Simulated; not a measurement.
Start from this file.

```
C
1.0
     1.76048    0.00000    0.00000
     0.00000    1.76048    0.00000
     0.00000    0.00000    1.76048
C
1
Cartesian
  0.0000 0.0000 0.0000
```

Interpret the file: composition, symmetry and coordination.

Answer. The element is carbon. It is primitive cubic, space group Pm-3m (No. 221). The arrangement is known as simple cubic (α-Po type). The cell holds one atom. Coordination numbers (contacts within bonding distance): C 6.

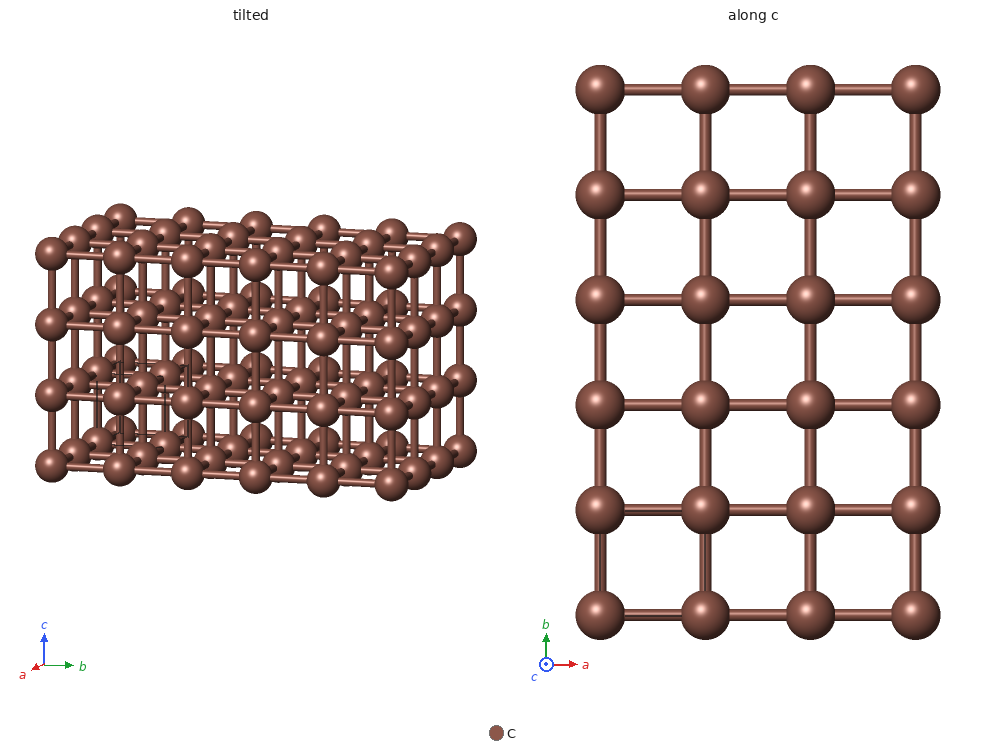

View slightly off an axis and along the c axis, drawn as a ball-and-stick model. One conventional unit cell is drawn solid; the view covers 3×5×3 cells.

Starting structure: a textbook structure type filled with this element (whether it is the usual form wasn't checked). A relaxation with the program, DFT PBEsol, scalar-relativistic, plane waves, PAW gave the geometry drawn.

The PBEsol cell relaxation behind this needed 14 s of wall time on one thread (processor not recorded). The program was a development build.
